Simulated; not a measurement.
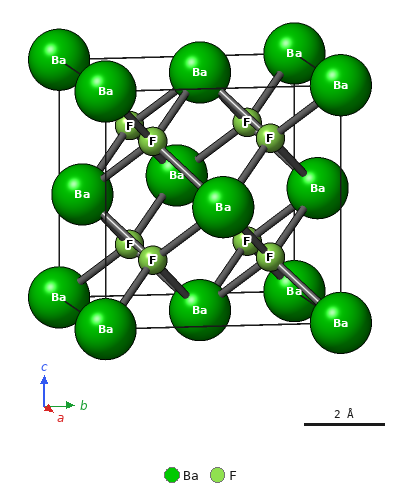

Fig. 1: The structure (ball-and-stick view of the cell 4 times as large as that of the calculation, set on its symmetry axes, seen slightly off an axis). An atom can appear more than once, as a periodic image.

# Run report: BaF2, band-structure calculation

BaF2 (Fm-3m, 3 atoms in the cell), computed with DFT, r2SCAN, plane waves, PAW, no spin polarisation.

The structure was built on a prototype by a generator. The geometry comes from this level: r2SCAN (a point of a series of strains). It belongs to a series of runs on one base structure; here: hydrostatic strain -3.0%.

## The program's output
```
scf.n_extra_bands = 4 over 12 filled bands (N_el = 24.0): the run solves 16 bands
Engine: dft, x86_64-unknown-linux-gnu
Pseudopotentials: kind: paw
Pseudopotential: Ba, paw, valence charge 10, recommended cutoff 500 eV (meta_gga), Ba.paw
Pseudopotential: F, paw, valence charge 7, recommended cutoff 500 eV (meta_gga), F.paw
Functional definition: r2SCAN
  parameter k0 = 0.174
  parameter k1 = 0.065
  parameter a1 = 4.9479
  exchange = r2scan_x(k0 = k0, k1 = k1, a1 = a1)
  correlation = r2scan_c
Crystal: 3 atoms, lattice volume = 54.230 Å³
Basis set: ecut = 500 eV, 1411 PW (Γ), exchange–correlation on 128×128×128 points (64 copies of the dense FFT grid, shifted against one another)
Bands: 16, of which v1, the nominal top of the filled ones, is band 12 counted from 1 (11 counted from 0)
Symmetry: 48 space group operations
Space group: Fm-3m (ITA 225), of the structure as read, at distance tolerance 3.8e-5 Å
k-points: 29 of 512
Non-local potential: Ba, projectors of the file, l = 0: 3, l = 1: 2, l = 2: 2, l = 3: 2
Non-local potential: F, projectors of the file, l = 0: 2, l = 1: 2, l = 2: 1
PAW form: soft (Blöchl's): semilocal exchange-correlation on the pseudo side does not see the compensation charge
PAW frozen core: Ba, regenerated for the run's functional (the file was generated under x = pbe(κ = 0.804, μ = 0.2195149727645171), c = pbe(β = 0.06672455060314922))
PAW frozen core: F, regenerated for the run's functional (the file was generated under x = pbe(κ = 0.804, μ = 0.2195149727645171), c = pbe(β = 0.06672455060314922))
PAW one-centre angular grid: Ba, 302 points (default); XC on 160 Gauss nodes
PAW one-centre angular grid: F, 302 points (default); XC on 160 Gauss nodes
Initial density: superposition of atomic densities (neutral atoms: chi_scale 0, normalization atom), corrected by the library's trained network
Initial wavefunctions: pseudopotential atomic-orbital guess
Functional: x = r2scan, c = r2scan; τ floored in thin density (d = 2e-4 eV/Å³)
SCF iter   1: F=—  HF=-7590.522602 eV  |F-HF|=—  |Δ(HF+E_count)|=         —  Δρ=9.17e-3  dr2=4.68e-2  dr2_τ=7.08e-2  ethr=1.77e-3  ⟨swp⟩=5.0  Hψ=2451  notcnv=0  defer=46
preconditioner: auto → none  [insulator: Δε(μ)=8.125 eV  Ē_g=18.336 eV  n_scr=14 (ndim 8)  ℏωp=24.7 eV  f_vac=0.118  ε∞_Penn≈2.8]
SCF iter   2: F=—  HF=-7590.619976 eV  |F-HF|=—  |Δ(HF+E_count)|=   9.74e-2  Δρ=6.21e-3  dr2=7.36e-3  dr2_τ=1.95e-3  ethr=1.95e-4  ⟨swp⟩=3.0  Hψ=1175  notcnv=0  defer=51
SCF iter   3: F=—  HF=-7590.618335 eV  |F-HF|=—  |Δ(HF+E_count)|=   1.64e-3  Δρ=1.71e-3  dr2=6.64e-4  dr2_τ=1.53e-4  ethr=3.07e-5  ⟨swp⟩=2.7  Hψ=842  notcnv=0  defer=51
SCF iter   4: F=—  HF=-7590.618385 eV  |F-HF|=—  |Δ(HF+E_count)|=   5.01e-5  Δρ=3.90e-4  dr2=2.26e-5  dr2_τ=6.69e-6  ethr=2.77e-6  ⟨swp⟩=2.7  Hψ=814  notcnv=0  defer=53
SCF iter   5: F=—  HF=-7590.618399 eV  |F-HF|=—  |Δ(HF+E_count)|=   1.40e-5  Δρ=3.45e-5  dr2=3.32e-7  dr2_τ=5.17e-8  ethr=9.42e-8  ⟨swp⟩=2.9  Hψ=850  notcnv=0  defer=48
SCF iter   6: F=-7590.618399 eV  HF=-7590.618399 eV  |F-HF|=1.40e-9  |Δ(HF+E_count)|=   4.09e-7  Δρ=1.95e-6  dr2=7.76e-10  dr2_τ=3.15e-10  ethr=4.17e-10  ⟨swp⟩=12.0  Hψ=4328  notcnv=0
SCF 1 converged in 6 iterations: F = -7590.618399 eV  dr2 = 7.76e-10
  greatest PAW one-centre occupation: 0.950 electrons in one spin orbital (limit 2), on the Ba atom at site 0 (counted from 0), in its partial waves of l = 0
```

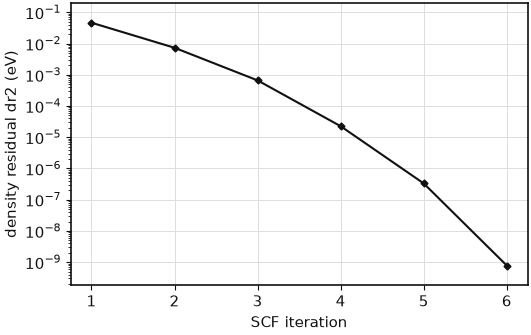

Fig. 2: Convergence of the self-consistent field: density residual dr2 against the SCF iteration. The residual falls at every step.

```
NSCF: frozen V_eff on 7 k-points
SCF converged after 6 iterations
Free energy (F): -7590.618399 eV
Harris-Foulkes:  -7590.618399 eV  (|F-HF|=1.40e-9)
Internal energy: -7590.618399 eV  (E = F + TS)
E sigma→0 (E₀):  -7590.618399 eV
Fermi energy:    3.545855 eV
--- Per-component energies (eV) ---
  E_band       = -97.456564
  E_kinetic    = 590.554294
  E_local      = -1487.111640  (includes V_loc(G=0)·N_el)
  E_nonlocal   = 201.536488
  E_hartree    = 565.984648
  E_xc         = -319.019032
  E_vxc        = -384.714486  (∫ρ·V_xc dr)
  E_paw        = -5657.746130  (= ΣΔE_a)
  E_vpaw       = -174.140030  (= ΣTr[D̂ρ^β])
  E_aug_tail   = 0.002094  (compensation charges beyond the density's cutoff)
  E_vtau       = 24.447129  (kinetic-family band-sum trace: ∫τ·v_τ [+ j·A + Jᵃ·Aᵃ] dr)
  E_ewald      = -1484.826754
  E_core_change = 0.007633  (= ΣΔE_core)
  E_smearing   = -0.000000  (= −TS)
  E_closure    = 0.000000  (closes the sum)
  Σ components = -7590.618399   (vs F -7590.618399, Δ=0.00e0)
--- Forces (eV/Å), atoms counted from 1 ---
  atom   1  Ba    -0.00000000    -0.00000000    -0.00000000
  atom   2  F      0.00000000     0.00000000     0.00000000
  atom   3  F     -0.00000000    -0.00000000     0.00000000
  max |Σ_I F_I| component: 9.25e-18 eV/Å
--- Stress (GPa, compression-positive) ---
        6.944602       0.000000       0.000000
        0.000000       6.944602      -0.000000
        0.000000       0.000000       6.944602
  P = ⅓ Tr σ = 6.9446 GPa (69.446 kbar)
--- Band table (eV; the first three rows and the last of 29) ---
  k-point 0: bands = ["-19.8751", "-16.7346", "-16.3132", "-3.9783", "-3.9783", "-3.9783", "1.7503", "1.7503", "1.7503", "3.3675", "3.3675", "3.3675", "11.3407", "13.8654", "13.8654", "16.6588"]
  k-point 1: bands = ["-19.8167", "-16.7525", "-16.3860", "-4.0231", "-4.0162", "-4.0162", "1.8290", "1.8290", "1.9557", "3.2573", "3.3537", "3.3537", "11.7071", "13.8413", "13.8413", "16.4204"]
  k-point 2: bands = ["-19.6630", "-16.8150", "-16.5554", "-4.1167", "-4.1040", "-4.1040", "2.0042", "2.0042", "2.4430", "3.0365", "3.3360", "3.3360", "12.5124", "13.8138", "13.8138", "15.8151"]
  k-point 28: bands = ["-19.2057", "-17.0052", "-17.0052", "-4.5970", "-4.1494", "-4.1494", "2.1391", "2.9882", "3.0920", "3.1597", "3.1597", "3.1793", "11.7034", "14.5092", "14.9178", "14.9178"]
```

## File bands.tsv
```
# k_distance	band_0	band_1	band_2	band_3	band_4	band_5	band_6	band_7	band_8	band_9	band_10	band_11	band_12	band_13	band_14	band_15
# fermi_ev = 3.545855
# lock_threshold_ev = 1e-6
# [0, 0, 0] at k_distance = 0.000000
# [0.5, 0, 0.5] at k_distance = 1.045717
# [0.625, 0.25, 0.625] at k_distance = 1.415433
# [0.375, 0.375, 0.75] at k_distance = 2.055801
# [0.5, 0.5, 0.5] at k_distance = 2.696169
# [0.5, 0.25, 0.75] at k_distance = 3.435602
# [0, 0.239583, -0.239583] at k_distance = 5.143527
# levels_relative_to = fermi_ev
# free_energy_ev = -7590.618399
# largest_residual_norms_ev = 1.198e-3 7.129e-4 7.641e-4 3.320e-4 1.436e-3 1.259e-3 1.452e-3 1.731e-3 1.657e-3 1.438e-3 1.766e-3 1.760e-3 2.141e-3 1.393e-3 2.445e-3 4.159e-3
0.000000	-23.420984	-20.280503	-19.859057	-7.524114	-7.524114	-7.524114	-1.795549	-1.795549	-1.795549	-0.178356	-0.178356	-0.178356	7.794888	10.319519	10.319519	13.112961
1.045717	-22.751848	-20.668240	-20.429002	-8.113570	-8.113570	-7.266981	-1.748669	-0.513638	-0.513638	-0.304062	-0.248061	-0.248061	7.891153	10.404015	12.039594	13.580172
1.415433	-22.770051	-20.602223	-20.474384	-8.017256	-8.005599	-7.484092	-1.462061	-0.717556	-0.518757	-0.369052	-0.302053	-0.244608	8.159298	10.809198	11.095588	12.268055
2.055801	-22.770051	-20.602223	-20.474384	-8.017256	-8.005599	-7.484092	-1.462061	-0.717556	-0.518757	-0.369052	-0.302053	-0.244608	8.159298	10.809198	11.095588	12.268055
2.696169	-22.948126	-20.577393	-20.256376	-7.767522	-7.766196	-7.766196	-1.343803	-1.343803	-0.776450	-0.382705	-0.181154	-0.181154	10.185172	10.291579	10.291579	10.592131
3.435602	-22.751572	-20.551059	-20.551059	-8.142818	-7.695206	-7.695206	-1.406727	-0.557655	-0.453901	-0.386148	-0.386148	-0.366519	8.157567	10.963382	11.371960	11.371960
5.143527	-22.980391	-20.442143	-20.349097	-7.778749	-7.758162	-7.751691	-1.227062	-1.054734	-0.934478	-0.715198	-0.352595	0.000689	8.934022	10.225354	10.950800	11.817419
```

## File rho_z.tsv
```
# z_ang	rho[e/angstrom^3]
# format = dft-planar-average/11
# lattice	0.000000000	3.004248859	3.004248859
# lattice	3.004248859	0.000000000	3.004248859
# lattice	3.004248859	3.004248859	0.000000000
# sites	3
# site	56	0.000000000	0.000000000	0.000000000
# site	9	1.502124429	1.502124429	1.502124429
# site	9	4.506373288	4.506373288	4.506373288
0.000000	3.901692e-1
0.132770	3.981811e-1
0.265541	4.225017e-1
0.398311	4.658496e-1
0.531081	5.311920e-1
0.663851	6.120210e-1
0.796622	6.874086e-1
0.929392	7.294775e-1
1.062162	7.171397e-1
1.194933	6.458171e-1
1.327703	5.294947e-1
1.460473	3.961096e-1
1.593244	2.759961e-1
1.726014	1.879788e-1
1.858784	1.336775e-1
1.991554	1.050564e-1
2.124325	9.599271e-2
2.257095	1.050564e-1
2.389865	1.336775e-1
2.522636	1.879788e-1
2.655406	2.759961e-1
2.788176	3.961096e-1
2.920947	5.294947e-1
3.053717	6.458171e-1
3.186487	7.171397e-1
3.319257	7.294775e-1
3.452028	6.874086e-1
3.584798	6.120210e-1
3.717568	5.311920e-1
3.850339	4.658496e-1
3.983109	4.225017e-1
4.115879	3.981811e-1
```

## File v_z.tsv
```
# z_ang	v_es[eV]	v_tot[eV]
# format = dft-planar-average/11
# xc	r2scan
# density_cutoff_ev	2000
# datasets	Ba=:simpson_from_first_knot:soft:shift=0	F=:simpson_from_first_knot:soft:shift=0
# lattice	0.000000000	3.004248859	3.004248859
# lattice	3.004248859	0.000000000	3.004248859
# lattice	3.004248859	3.004248859	0.000000000
# sites	3
# site	56	0.000000000	0.000000000	0.000000000
# site	9	1.502124429	1.502124429	1.502124429
# site	9	4.506373288	4.506373288	4.506373288
0.000000	4.415944e-1	-1.104799e1
0.132770	5.419324e-1	-1.099555e1
0.265541	5.671973e-1	-1.104673e1
0.398311	4.254200e-1	-1.126631e1
0.531081	3.762841e-1	-1.137580e1
0.663851	5.604019e-1	-1.113707e1
0.796622	1.032276e0	-1.045672e1
0.929392	1.826958e0	-9.256298e0
1.062162	2.890226e0	-7.647706e0
1.194933	4.107251e0	-5.817692e0
1.327703	5.400842e0	-3.731893e0
1.460473	6.699692e0	-1.605056e0
1.593244	7.940341e0	1.843462e-1
1.726014	9.096826e0	1.719955e0
1.858784	1.004032e1	3.175369e0
1.991554	1.050225e1	4.246554e0
2.124325	1.056570e1	4.604124e0
2.257095	1.050225e1	4.246554e0
2.389865	1.004032e1	3.175369e0
2.522636	9.096826e0	1.719955e0
2.655406	7.940341e0	1.843462e-1
2.788176	6.699692e0	-1.605056e0
2.920947	5.400842e0	-3.731893e0
3.053717	4.107251e0	-5.817692e0
3.186487	2.890226e0	-7.647706e0
3.319257	1.826958e0	-9.256298e0
3.452028	1.032276e0	-1.045672e1
3.584798	5.604019e-1	-1.113707e1
3.717568	3.762841e-1	-1.137580e1
3.850339	4.254200e-1	-1.126631e1
3.983109	5.671973e-1	-1.104673e1
4.115879	5.419324e-1	-1.099555e1
```

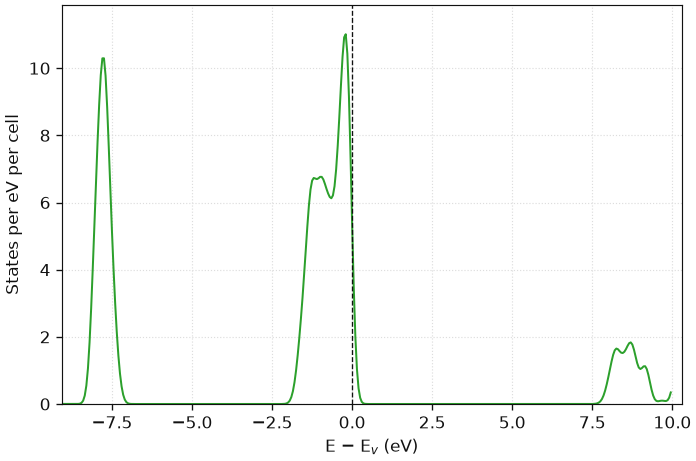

Fig. 3: Density of states (the curve is built from the levels of the k mesh with Gaussians 0.3 eV wide, which also blur the band edges), with energies from the valence-band top. There is a gap of 7.79 eV on the k-point mesh. Small ripples come from the finite k-point mesh.

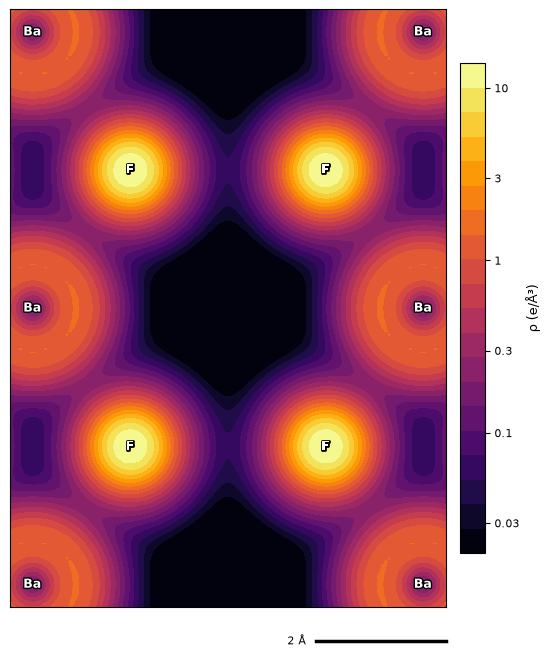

Fig. 4: Valence pseudo-density on the (011) plane of the conventional cell. Atoms in the plane: Ba and F. Ba–F (2.60 Å): the density is about 0.28 e/Å³ at the midpoint, with its minimum of 0.23 e/Å³ about 1.4 Å from Ba. Away from the nuclei the density in this plane falls to 0.003 e/Å³ at its lowest. The plotted fields are those of the smooth pseudo-waves, so they aren't physical inside the PAW spheres.

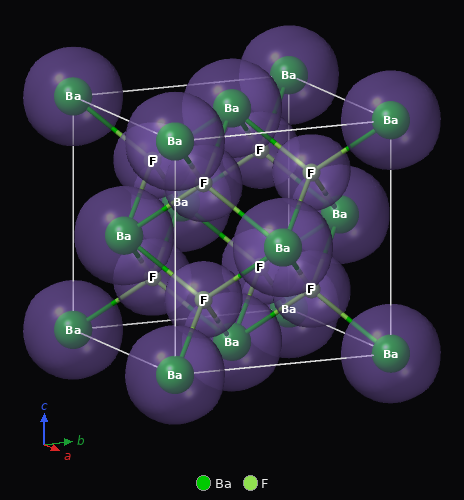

Fig. 5: Isosurface of the valence electron density at 0.3 e/Å³ (purple), seen at an oblique angle. Sticks mark near contacts. The outline is the cell set on symmetry axes. At this value the density breaks into separate islands; it holds about 85 % of the electrons treated as valence (semicore included). It is pinched off along the Ba–F (2.60 Å) contacts. On the grid the lowest density along these lines, outside the cores, is 0.23 e/Å³ (Ba–F, 2.60 Å).

This output came from the following input.

## The input
```yaml
crystal:
  lattice:
    - [0.0, 3.0042488586, 3.0042488586]
    - [3.0042488586, 0.0, 3.0042488586]
    - [3.0042488586, 3.0042488586, 0.0]
  atoms:
    - { symbol: Ba, position: [0.0, 0.0, 0.0] }
    - { symbol: F, position: [0.25, 0.25, 0.25] }
    - { symbol: F, position: [0.75, 0.75, 0.75] }
kpoints:
  mp_grid: { grid: [8, 8, 8] }
  band_path:
    path:
      - [0.0, 0.0, 0.0]
      - [0.5, 0.0, 0.5]
      - [0.625, 0.25, 0.625]
      - [0.375, 0.375, 0.75]
      - [0.5, 0.5, 0.5]
      - [0.5, 0.25, 0.75]
      - [0.0, 0.239583, -0.239583]
    npoints: 1
hamiltonian:
  xc: r2scan
scf:
  occupations: { method: fixed }
  n_extra_bands: 4
output:
  forces: true
  stress: true
  eigenvalues: true
  write_density: true
  write_potential: true
  elf: true
  volumetric_format: npy
```

Launch command:
```bash
dft run input.yaml --threads 2 --pin off --max-ram 20275MiB --backend cpu --events-out ev --progress --plain --runs-dir out
```

## Key numbers

| quantity | value |
| --- | --- |
| outcome | converged |
| space group (tolerance 0.01 Å) | Fm-3m (225) |
| electrons treated | 24 |
| free energy | −7590.6184 eV |
| Fermi energy | 3.546 eV |
| gap on the k-point mesh | 7.79 eV |
| pressure | 6.94 GPa |
| largest force (length of the vector) | under 0.001 eV/Å |
| hardware | 2 threads of AMD EPYC (Zen 3), 144 GiB of memory available, shared host |
| wall time | 2.1 s (CPU time 3.8 s) |
| peak memory | 0.5 GiB |

The cell is under a pressure of 6.9 GPa at this level, so it is not at its volume of zero pressure.
